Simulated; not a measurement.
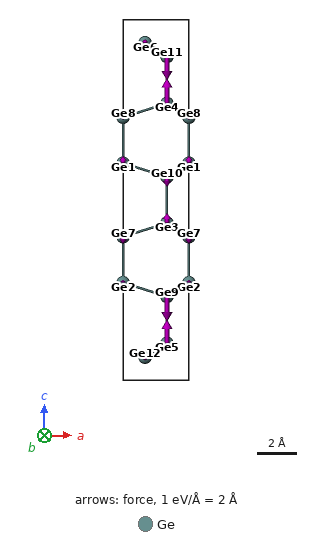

Starting geometry of a crystal of Ge (a generated structure, set up in P-6m2) (coarse preliminary run) with the computed forces as purple arrows. The picture is a ball-and-stick view of the cell of the calculation, seen along the b axis.

All numbers below come from DFT PBE, scalar-relativistic, plane waves, PAW. Settings: plane-wave cutoff 420 eV; k-point mesh 6 × 6 × 1; occupations gaussian; smearing width 0.1 eV; no spin polarisation; cell and atoms relaxed; force threshold 0.04 eV/Å; at most 70 steps.

> What follows when this structure is relaxed?

It isn't relaxed: the largest force vector, on Ge atoms, is 0.66 eV/Å. The atoms end up moving mostly along the starting forces (cosine between the two patterns 0.92). The largest moves relative to the cell, 0.067 Å, are those of Ge4 and Ge9. Ge4 goes along +c. Cell: a = b 3.959 → 4.074 Å (+2.9 %), c 18.784 → 19.967 Å (+6.3 %). Volume +12.6 %. Among the contacts that change: Ge1–Ge8 2.397 → 2.502 Å, Ge6–Ge12 2.408 → 2.512 Å, Ge1–Ge10 2.394 → 2.494 Å, Ge2–Ge9 2.396 → 2.494 Å. Among the angles between lasting bonds that change: Ge8–Ge1–Ge10 107.3° → 109.4°, Ge10–Ge1–Ge10 111.6° → 109.5°. The space group stays P-6m2 (No. 187). After 4 accepted moves (5 points after the start) the energy has fallen by 0.942 eV per cell of the calculation. Largest force component: 0.66 eV/Å at the start, 0.0049 eV/Å at the end. The pressure goes from 9.17 to 0.06 GPa. At 1 point the geometry stayed and the basis and grid were re-selected for the new cell (energy shift of 9.1 meV per cell of the calculation at most each time).

The PBE cell relaxation behind this (12 atoms in its input) needed 88 s of wall time on one thread of AMD EPYC 7B13 (Zen 3), with a peak memory of 0.63 GiB. Command: `dft run input.yaml --threads 1 --pin off --max-ram 2560MiB --backend cpu --events-out ev --progress --plain --runs-dir out`. The host was shared with other jobs. The program was a development build.
